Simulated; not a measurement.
# Run report: Mg3Cd2Te5, band-structure calculation (part 2 of 2)

The same run, continued: Mg3Cd2Te5 (I-4m2, 10 atoms in the cell); DFT PBE, scalar-relativistic, plane waves, PAW, no spin polarisation; cutoff 420 eV, 8×8×8 k-mesh, Gaussian smearing of 0.02 eV. The structure was made by a generator, so it may or may not be a known phase.

Geometry of the input (Å; fractional positions):
```
-2.3194  2.3194  16.3471
2.3194  -2.3194  16.3471
2.3194  2.3194  -16.3471
Mg 0.0985  0.0985  0.0000
Mg 0.5000  0.5000  0.0000
Mg 0.9015  0.9015  0.0000
Cd 0.6989  0.6989  0.0000
Cd 0.3011  0.3011  -0.0000
Te 0.0493  0.5493  0.5000
Te 0.4507  0.9507  0.5000
Te 0.8525  0.3525  0.5000
Te 0.2500  0.7500  0.5000
Te 0.6475  0.1475  0.5000
```

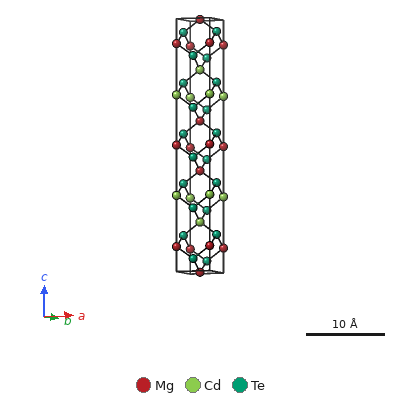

**Figure 1.** The input geometry (ball-and-stick view of the cell 2 times as large as that of the calculation, set on its symmetry axes, seen at an oblique angle). An atom can appear more than once, as a periodic image.

**The program's output, continued**
```
--- Per-component energies (eV) ---
  E_band       = -3669.817398
  E_kinetic    = 2137.003499
  E_local      = -22609.734830  (includes V_loc(G=0)·N_el)
  E_nonlocal   = -1195.874909
  E_hartree    = 11072.166638
  E_xc         = -1059.984409
  E_vxc        = -1073.634268  (∫ρ·V_xc dr)
  E_paw        = -32359.700931  (= ΣΔE_a)
  E_vpaw       = -3071.912609  (= ΣTr[D̂ρ^β])
  E_aug_tail   = -0.000885  (compensation charges beyond the density's cutoff)
  E_ewald      = -13171.107182
  E_smearing   = -0.000000  (= −TS)
  E_closure    = 0.000000  (closes the sum)
  Σ components = -57187.233008   (vs F -57187.233008, Δ=0.00e0)
--- Forces (eV/Å), atoms counted from 1 ---
  atom   1  Mg    -0.00000000    -0.00000000    -0.00036523
  atom   2  Mg    -0.00000000    -0.00000000     0.00000000
  atom   3  Mg     0.00000000     0.00000000     0.00036523
  atom   4  Cd     0.00000000     0.00000000    -0.00045697
  atom   5  Cd    -0.00000000     0.00000000     0.00045697
  atom   6  Te    -0.00000000    -0.00000000     0.00040316
  atom   7  Te     0.00000000     0.00000000    -0.00040316
  atom   8  Te    -0.00000000     0.00000000     0.00235068
  atom   9  Te    -0.00000000    -0.00000000     0.00000000
  atom  10  Te     0.00000000     0.00000000    -0.00235068
  max |Σ_I F_I| component: 2.04e-17 eV/Å
--- Stress (GPa, compression-positive) ---
       -0.005286       0.000000       0.000000
        0.000000      -0.005286       0.000000
       -0.000000       0.000000      -0.004997
  P = ⅓ Tr σ = -0.0052 GPa (-0.052 kbar)
--- Band table (eV; the first three rows and the last of 59) ---
  k-point 0: bands = ["-96.5366", "-96.5366", "-70.2247", "-70.1954", "-70.1954", "-57.6003", "-57.6003", "-57.5995", "-57.5995", "-57.5973", "-57.5973", "-36.9813", "-36.9778", "-36.9778", "-36.9516", "-36.9516", "-36.9491", "-36.9491", "-36.9484", "-36.9484", "-30.4396", "-30.4396", "-30.4370", "-30.4346", "-30.4306", "-30.3030", "-30.3030", "-30.3026", "-30.3026", "-30.2782", "-30.2782", "-30.2692", "-30.2692", "-30.2628", "-30.2628", "-30.1529", "-30.1526", "-30.1499", "-30.1499", "-30.1494", "-30.1494", "-30.1451", "-30.1449", "-30.1423", "-30.1422", "-5.3101", "-5.0932", "-5.0811", "-4.7987", "-4.5600", "-2.6115", "-2.6115", "-2.5439", "-2.5429", "-2.5429", "-2.4687", "-2.4443", "-2.4162", "-2.4043", "-2.2150", "1.7327", "2.1962", "3.3372", "3.5547", "3.8113", "3.8113", "3.9055", "3.9055", "4.5304", "4.5304", "4.5341", "4.5341", "5.1425", "5.2100", "5.2100", "6.6623", "7.9853", "8.2479", "8.2628", "8.4309", "8.6314", "8.7427", "9.1797", "9.1828", "10.2420", "10.2420", "10.2609", "11.3252", "11.3252", "11.4126", "11.4126", "11.8786", "11.9878", "13.2230", "13.2679", "13.4744", "13.4744", "13.5474", "13.7421", "13.7475"]
  k-point 1: bands = ["-96.5366", "-96.5366", "-70.2247", "-70.1954", "-70.1954", "-57.6003", "-57.6003", "-57.5995", "-57.5995", "-57.5973", "-57.5973", "-36.9813", "-36.9779", "-36.9778", "-36.9516", "-36.9516", "-36.9491", "-36.9491", "-36.9484", "-36.9484", "-30.4397", "-30.4397", "-30.4368", "-30.4346", "-30.4306", "-30.3030", "-30.3030", "-30.3025", "-30.3025", "-30.2782", "-30.2782", "-30.2692", "-30.2692", "-30.2628", "-30.2628", "-30.1528", "-30.1525", "-30.1499", "-30.1498", "-30.1495", "-30.1494", "-30.1451", "-30.1449", "-30.1423", "-30.1422", "-5.2415", "-5.0353", "-5.0241", "-4.7744", "-4.5477", "-2.6024", "-2.5768", "-2.5708", "-2.5517", "-2.4700", "-2.4563", "-2.4377", "-2.4210", "-2.4121", "-2.1704", "1.7280", "2.2178", "2.9144", "3.0845", "3.5450", "3.5548", "3.8097", "3.8754", "4.1496", "4.2318", "4.2417", "4.7399", "4.8850", "4.9167", "4.9271", "7.5901", "8.4711", "8.6384", "8.6722", "8.9274", "9.1472", "9.1548", "9.6691", "9.7803", "9.7847", "10.6513", "10.7124", "10.9138", "10.9472", "11.0770", "11.1515", "11.6779", "11.6865", "12.2418", "12.5382", "12.7975", "13.5722", "13.5803", "13.6248", "13.8900"]
  k-point 2: bands = ["-96.5366", "-96.5366", "-70.2247", "-70.1954", "-70.1954", "-57.6004", "-57.6003", "-57.5995", "-57.5995", "-57.5973", "-57.5973", "-36.9813", "-36.9779", "-36.9779", "-36.9516", "-36.9516", "-36.9491", "-36.9491", "-36.9485", "-36.9485", "-30.4397", "-30.4397", "-30.4366", "-30.4345", "-30.4307", "-30.3031", "-30.3031", "-30.3023", "-30.3023", "-30.2783", "-30.2783", "-30.2693", "-30.2693", "-30.2626", "-30.2626", "-30.1524", "-30.1523", "-30.1501", "-30.1498", "-30.1497", "-30.1495", "-30.1451", "-30.1450", "-30.1422", "-30.1421", "-5.0953", "-4.8918", "-4.8887", "-4.6909", "-4.5165", "-2.5723", "-2.5650", "-2.5532", "-2.4876", "-2.4461", "-2.4288", "-2.4285", "-2.4069", "-2.3494", "-2.0875", "1.6815", "2.1432", "2.3924", "2.5280", "3.0157", "3.0819", "3.1515", "3.6806", "3.6870", "3.8695", "3.9536", "4.3469", "4.3746", "4.6523", "4.6748", "8.3145", "8.7728", "8.8670", "9.2496", "9.3565", "9.5728", "10.0255", "10.2515", "10.3192", "10.4288", "10.7096", "10.7299", "10.8672", "10.8920", "11.3691", "11.3737", "11.7740", "11.8637", "11.9039", "12.2372", "12.2996", "12.7620", "12.9524", "13.5368", "13.5576"]
  k-point 58: bands = ["-96.5366", "-96.5366", "-70.2247", "-70.1954", "-70.1954", "-57.6003", "-57.6003", "-57.5995", "-57.5995", "-57.5973", "-57.5973", "-36.9813", "-36.9778", "-36.9778", "-36.9516", "-36.9516", "-36.9491", "-36.9491", "-36.9484", "-36.9484", "-30.4396", "-30.4396", "-30.4370", "-30.4346", "-30.4306", "-30.3030", "-30.3030", "-30.3026", "-30.3026", "-30.2782", "-30.2782", "-30.2692", "-30.2692", "-30.2629", "-30.2628", "-30.1529", "-30.1526", "-30.1499", "-30.1499", "-30.1494", "-30.1494", "-30.1451", "-30.1449", "-30.1423", "-30.1422", "-5.2938", "-5.1810", "-4.9779", "-4.8362", "-4.5541", "-2.6115", "-2.6115", "-2.5445", "-2.5429", "-2.5429", "-2.4691", "-2.4442", "-2.4162", "-2.4043", "-2.2137", "1.6614", "2.5790", "2.6652", "3.7523", "3.7523", "4.0959", "4.0959", "4.1963", "4.1963", "4.2352", "4.6655", "4.7955", "4.7955", "5.1493", "5.1493", "7.1425", "7.7453", "7.9528", "8.2768", "8.5520", "8.6145", "8.7948", "8.8388", "9.8372", "9.8959", "10.4702", "10.4702", "10.6546", "10.6546", "12.1049", "12.2936", "12.3839", "12.3839", "12.4849", "12.4849", "12.8978", "13.1027", "13.5495", "13.7459", "14.0461"]
--- Löwdin populations: 10 sites ---
  site symbol       q [e]
     0     Mg      8.6908
     1     Mg      8.6919
     2     Mg      8.6908
     3     Cd     18.8739
     4     Cd     18.8739
     5     Te     17.1614
     6     Te     17.1614
     7     Te     17.0411
     8     Te     16.9169
     9     Te     17.0411
  spilling = 0.005712 (of n_electrons = 150.000000)
--- Bader charges: 10 sites ---
  site symbol  charge [e]  shift [e]
     0     Mg      1.5346     0.0004
     1     Mg      1.5362     0.0004
     2     Mg      1.5346     0.0004
     3     Cd      0.5304     0.0005
     4     Cd      0.5304     0.0005
     5     Te     -1.5345     0.0004
     6     Te     -1.5345     0.0004
     7     Te     -1.0351     0.0000
     8     Te     -0.5271     0.0006
     9     Te     -1.0351     0.0000
  estimated error of the sums over rays = 3.2e-4 e
```

**File bader_charges.tsv**
```
# site	symbol	x_ang	y_ang	z_ang	partial_charge_e	electrons	volume_ang3	relative_density_drop	shared_charge_e	partial_wave_shift_e
# quadrature_error_electrons = 3.2e-4
0	Mg	0.0000	0.0000	3.2220	1.53457	10.46543	8.63	-	1.53457	0.00042
1	Mg	0.0000	0.0000	16.3471	1.53616	10.46384	8.63	-	1.53616	0.00038
2	Mg	0.0000	0.0000	29.4723	1.53457	10.46543	8.63	-	1.53457	0.00042
3	Cd	0.0000	0.0000	22.8493	0.53041	47.46959	26.29	-	0.53041	0.00054
4	Cd	0.0000	0.0000	9.8450	0.53041	47.46959	26.29	-	0.53041	0.00054
5	Te	2.3194	0.0000	1.6111	-1.53446	53.53446	60.69	-	-1.53446	0.00039
6	Te	2.3194	0.0000	14.7360	-1.53445	53.53445	60.69	-	-1.53445	0.00039
7	Te	0.0000	2.3194	11.5236	-1.03506	53.03506	53.12	-	-1.03506	0.00004
8	Te	2.3194	0.0000	8.1736	-0.52706	52.52706	45.43	-	-0.52706	0.00057
9	Te	0.0000	2.3194	4.8236	-1.03506	53.03506	53.12	-	-1.03506	0.00004
```

**File populations.tsv**
```
# site	symbol	l	j	q
# orbitals = lowdin
# n_electrons = 150.000000
# spilling = 0.005712
0	Mg	0_2S	-	1.998440
0	Mg	0_3S	-	0.692392
0	Mg	1_2P	-	5.999964
1	Mg	0_2S	-	1.998425
1	Mg	0_3S	-	0.693469
1	Mg	1_2P	-	5.999964
2	Mg	0_2S	-	1.998440
2	Mg	0_3S	-	0.692392
2	Mg	1_2P	-	5.999964
3	Cd	0_4S	-	1.996661
3	Cd	0_5S	-	0.891649
3	Cd	1_4P	-	5.999336
3	Cd	2_4D	-	9.986280
4	Cd	0_4S	-	1.996661
4	Cd	0_5S	-	0.891649
4	Cd	1_4P	-	5.999336
4	Cd	2_4D	-	9.986280
5	Te	0_5S	-	1.874605
5	Te	1_5P	-	5.287560
5	Te	2_4D	-	9.999204
6	Te	0_5S	-	1.874605
6	Te	1_5P	-	5.287560
6	Te	2_4D	-	9.999204
7	Te	0_5S	-	1.889823
7	Te	1_5P	-	5.152010
7	Te	2_4D	-	9.999300
8	Te	0_5S	-	1.906851
8	Te	1_5P	-	5.010663
8	Te	2_4D	-	9.999385
9	Te	0_5S	-	1.889823
9	Te	1_5P	-	5.152010
9	Te	2_4D	-	9.999300
```

**Results in brief**

| quantity | value |
| --- | --- |
| outcome | converged |
| space group (tolerance 0.01 Å) | I-4m2 (119) |
| electrons treated | 150 |
| free energy | −57187.2330 eV |
| Fermi energy | 5.936 eV |
| gap on the k-point mesh | 1.45 eV |
| gap on the band path | 1.45 eV |
| pressure | −0.01 GPa |
| largest force (length of the vector) | 0.002 eV/Å |
| hardware | 4 threads of Intel Xeon @ 2.70GHz, 189 GiB of memory available, shared host |
| wall time | 5.2 min (CPU time 20 min) |
| peak memory | 3.6 GiB |

**Remarks**

Spin-orbit coupling is left out, which matters for Te.
